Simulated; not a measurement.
Na₃P

Input

```
crystal:
  lattice:
    - [0.0, 3.5293592723, 3.5293592723]
    - [3.5293592723, 0.0, 3.5293592723]
    - [3.5293592723, 3.5293592723, 0.0]
  atoms:
    - { symbol: Na, position: [0.25, 0.25, 0.25] }
    - { symbol: Na, position: [0.75, 0.75, 0.75] }
    - { symbol: Na, position: [0.5, 0.5, 0.5] }
    - { symbol: P, position: [0.0, 0.0, 0.0] }
kpoints:
  mp_grid: { grid: [6, 6, 6] }
  band_path:
    path:
      - [0.0, 0.0, 0.0]
      - [0.5, 0.0, 0.5]
      - [0.625, 0.25, 0.625]
      - [0.375, 0.375, 0.75]
      - [0.5, 0.5, 0.5]
      - [0.5, 0.25, 0.75]
    npoints: 1
hamiltonian:
  xc: pbe
scf:
  occupations: { method: fermi_dirac, width: 0.02 }
  n_extra_bands: 5
output:
  forces: true
  stress: true
  eigenvalues: true
  write_density: true
  write_potential: true
  elf: true
  volumetric_format: npy
```

Run with:

```sh
dft run input.yaml --threads 4 --pin off --max-ram 3686MiB --backend cpu --events-out ev --progress --plain --runs-dir out
```

Below, planes, directions and counts refer to the conventional cell (a = 7.06 Å, b = 7.06 Å, c = 7.06 Å, α = 90.00°, β = 90.00°, γ = 90.00°).

Space group Fm-3m; started from the cubic alkali pnictide (D0_3 / full Heusler) prototype, which need not be the ambient phase; changed on purpose from its base cell (hydrostatic strain +2.1%).

Theory: DFT, PBE, plane waves, PAW.

In a PAW calculation such maps are meaningful between the atoms, not at the nuclei.

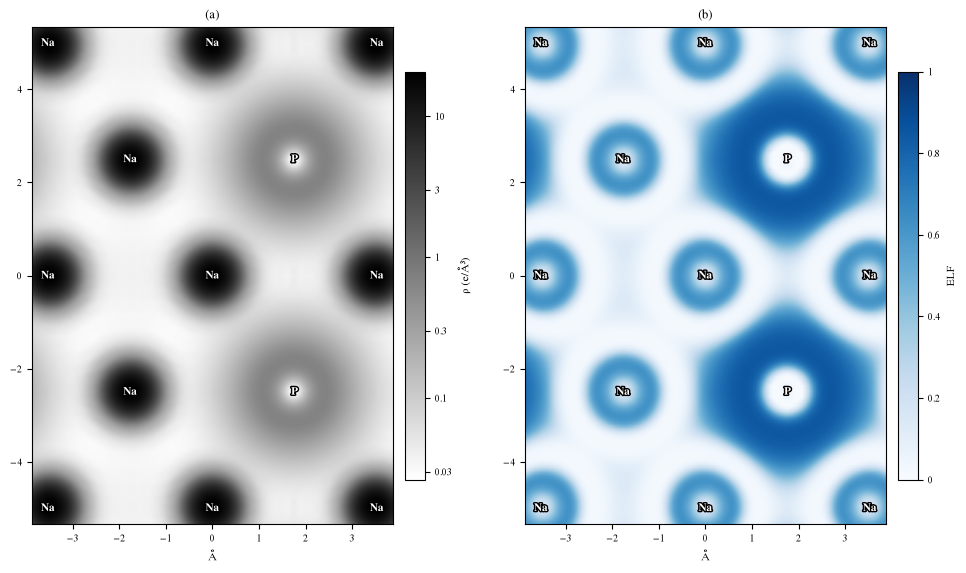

Figure 1. (a) valence pseudo-density; (b) electron localisation function on the (110) plane of the conventional cell.

**Interpret the plot.**

The section cuts through Na and P sites. Na–P (3.06 Å): the density is about 0.13 e/Å³ at the midpoint; the ELF peaks at about 0.85 in the valence shell of P, 0.9 Å from its nucleus, and is about 0.60 at the midpoint. Na–P (3.53 Å): ρ is about 0.09 e/Å³ halfway, with its minimum of 0.05 e/Å³ about 1.3 Å from Na; the ELF peaks at about 0.85 in the valence shell of P, 0.9 Å from its nucleus, and is about 0.60 at the midpoint. Between the atoms the lowest density in this plane is 0.03 e/Å³. The features right at Na lie inside the PAW spheres, where the map follows smoothed inner orbitals and isn't to be read closely.

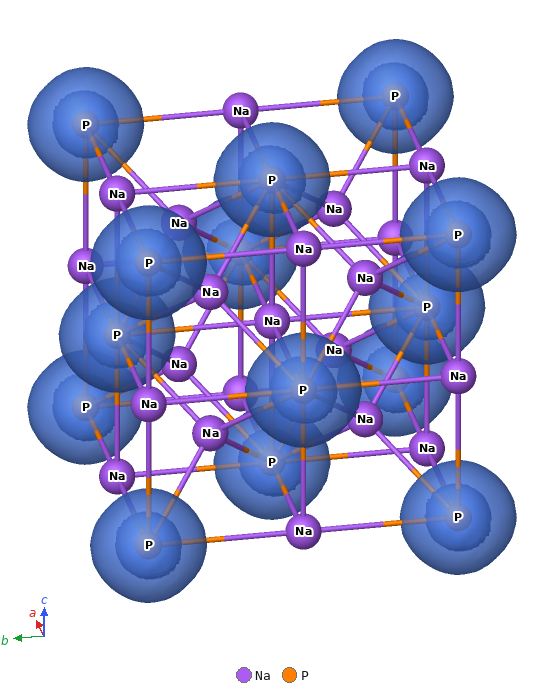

Figure 2. Isosurface of the electron localisation function at 0.8 (blue), seen at an oblique angle. Core shells and regions of very low density are left out. Sticks mark near contacts.

**Where are the electrons localised?**

The ELF exceeds this value in four regions wrapped around P (the valence shell of each), counted in one cell of 16 atoms. Regions shared between cells count once.

**Does the calculation make it a metal, or give it a gap?**

It is gapped, with a Kohn–Sham gap of 0.45 eV on the k-point mesh, an upper bound to the gap of this method.

Cost: the PBE single point behind this (4 atoms in its input) took 0.98 s on 4 threads of Arm Neoverse V1, with a peak memory of 0.34 GiB. The host was shared, and the program was a development build.
